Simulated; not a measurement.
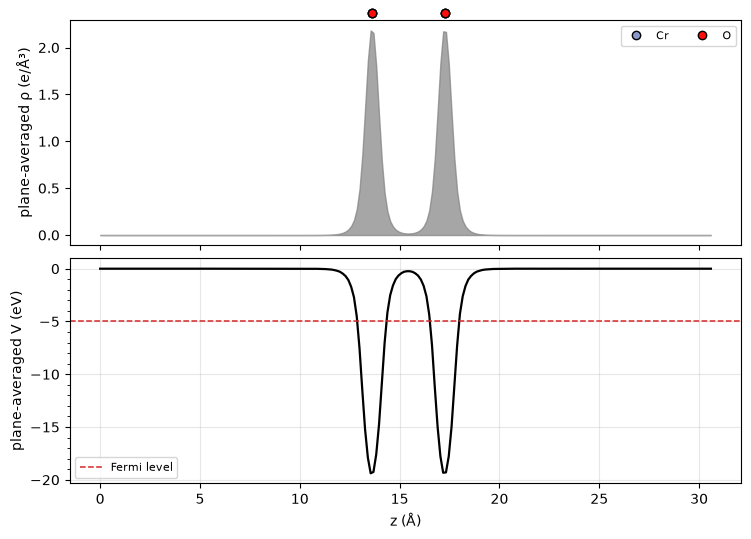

*CrO$_{2}$. Plane average of the electrostatic potential energy of an electron and of the valence pseudo-density across the slab. Circles mark the heights of the atoms.*

A structure generated by program, which may or may not match a known phase; the SCF solution may not be the lowest one; the program warned that another magnetic order may lie lower; spin-polarised.

Method: DFT PBE+D3(BJ), scalar-relativistic, plane waves, PAW.

```
CELL_PARAMETERS angstrom
3.57543 0.00000 0.00000
0.00000 3.57543 0.00000
0.00000 0.00000 30.73079
ATOMIC_POSITIONS crystal
Cr 0.00000 0.00000 0.23382
Cr 0.00000 0.00000 0.35220
O 0.00000 0.50000 0.23373
O 0.50000 0.00000 0.23373
O 0.00000 0.50000 0.35229
O 0.50000 0.00000 0.35229
```

How far below the vacuum level is the Fermi level?

The potential is flat in the vacuum, 4.99 eV above the Fermi level; this is the work function, the same on both faces.

How thick is the slab, and how wide the vacuum?

The outermost nuclei are 3.6 Å apart, in 2 atomic planes; the rest of the cell's height, 27.1 Å, is vacuum.

Cost: the PBE+D3(BJ) cell relaxation behind this (6 atoms in its input) took 2.7 min (wall time) on one thread of Arm Neoverse V2, with a peak memory of 0.86 GiB. Command: `dft run input.yaml --threads 1 --pin off --max-ram 2560MiB --backend cpu --events-out ev --progress --plain --runs-dir out`. The host was shared, so the time is rough. The program was a development build.
